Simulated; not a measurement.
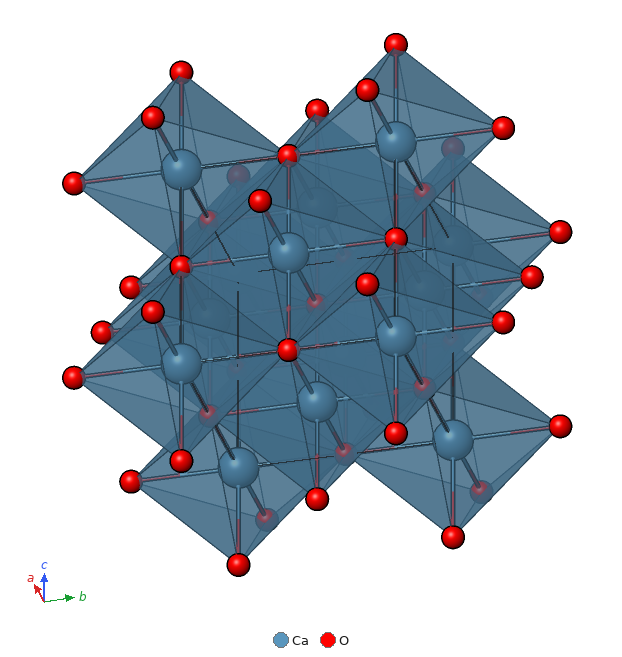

An orthographic polyhedral view of the structure, from a general direction. The conventional unit cell is outlined; an atom on or near a face, edge or corner is repeated at each equivalent position. A few atoms beyond the faces are included.

CaO, space group Fm-3m (No. 225), a = 4.65 Å, b = 4.65 Å, c = 4.65 Å, α = 90.00°, β = 90.00°, γ = 90.00°.

Results below were computed with DFT, HSE06, plane waves, PAW; the settings were cutoff 420 eV, k-points about 0.39 Å⁻¹ apart, no spin polarisation.

> How large a gap does the method give, if there is one?

An insulator at this level, with a gap of 5.28 eV, indirect; the smallest direct gap is 5.67 eV.

> Under what pressure is the structure?

The computed pressure is 13.1 GPa (compressed: it would expand).

Starting structure: a structure type filled with these elements by a generator (whether the compound takes this form wasn't checked). The cell was then strained or its atoms displaced on purpose. It went into a calculation with the program.

At this level of theory the cell isn't at rest (compressed, at 13 GPa), so its distances can differ from those at equilibrium, the more so the softer the solid.

The HSE06 single point behind this (2 atoms in its input) needed 18 s on one NVIDIA H100 GPU, with 2 threads of AMD EPYC 7R13 (Zen 3). The host was shared, and the program was a development build.
